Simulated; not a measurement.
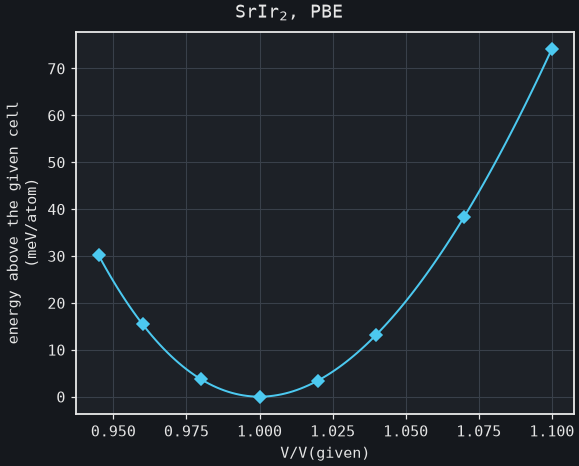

The plot gives the computed energy above the given cell against V/V(given) for SrIr₂, space group Fd-3m (No. 227) (cell built by us, not taken from a database).

Structure:
```cif
data_structure
_symmetry_space_group_name_H-M 'P 1'
_symmetry_Int_Tables_number 1
_cell_length_a 5.4760
_cell_length_b 5.4760
_cell_length_c 5.4760
_cell_angle_alpha 60.000
_cell_angle_beta 60.000
_cell_angle_gamma 60.000
_cell_volume 116.11
loop_
_atom_site_label
_atom_site_type_symbol
_atom_site_fract_x
_atom_site_fract_y
_atom_site_fract_z
_atom_site_occupancy
Sr1 Sr 0.75000 0.75000 0.75000 1
Sr2 Sr 0.50000 0.50000 0.50000 1
Ir1 Ir 0.12500 0.12500 0.12500 1
Ir2 Ir 0.62500 0.12500 0.12500 1
Ir3 Ir 0.12500 0.62500 0.12500 1
Ir4 Ir 0.12500 0.12500 0.62500 1
```

Method: plane-wave density functional theory, PAW datasets, Gaussian smearing 0.05 eV: equation of state, the given cell scaled in volume with shape and atoms relaxed at each volume (as far as symmetry leaves them free); third-order Birch-Murnaghan fit. Level: PBE, no spin polarisation.

- PAW set: soft_2
- wave cutoff: 420 eV
- k mesh: 6×6×6

V(given) is 19.35 Å³/atom.

This calculation gives: equilibrium volume 19.35 Å³/atom and bulk modulus 148 GPa.

Now the level changes from PBE to r2SCAN, each curve being scaled from that level's own relaxed cell. The second calculation uses wave cutoff 500.0 eV. Predict the effect.

The equilibrium volume falls from 19.35 to 18.99 Å³/atom (−1.9 %) and the bulk modulus rises from 148 to 161 GPa (+8.8 %).

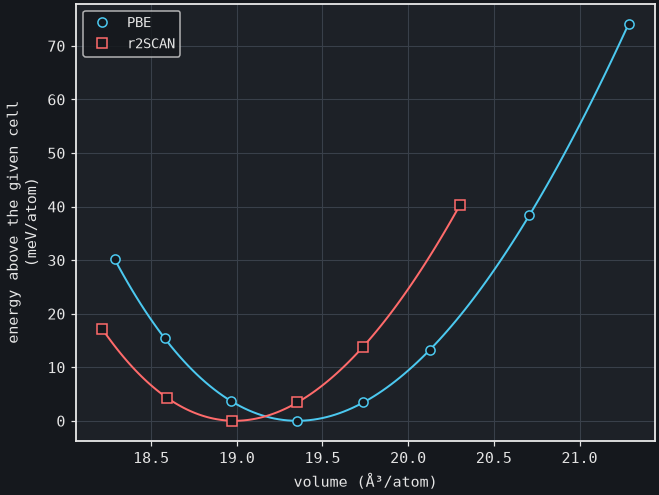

The two results together.

V0 and the bulk modulus come from third-order Birch–Murnaghan fits.

Wall time of the runs with 6 atoms in the input, where recorded: PBE single point (8 runs), 0.71 to 11 s each on 4 threads of Intel Xeon 6975P-C (Granite Rapids); r2SCAN single point (6 runs), 2.1 to 19 s each on 4 threads of Intel Xeon Platinum 8488C (Sapphire Rapids). Launch command: `dft run input.yaml --threads 4 --pin off --max-ram 7168MiB --backend cpu --events-out ev --progress --plain --runs-dir out`. The times give a sense of scale, and aren't a controlled comparison. The hosts were shared, so the times are rough. The program was a development build.
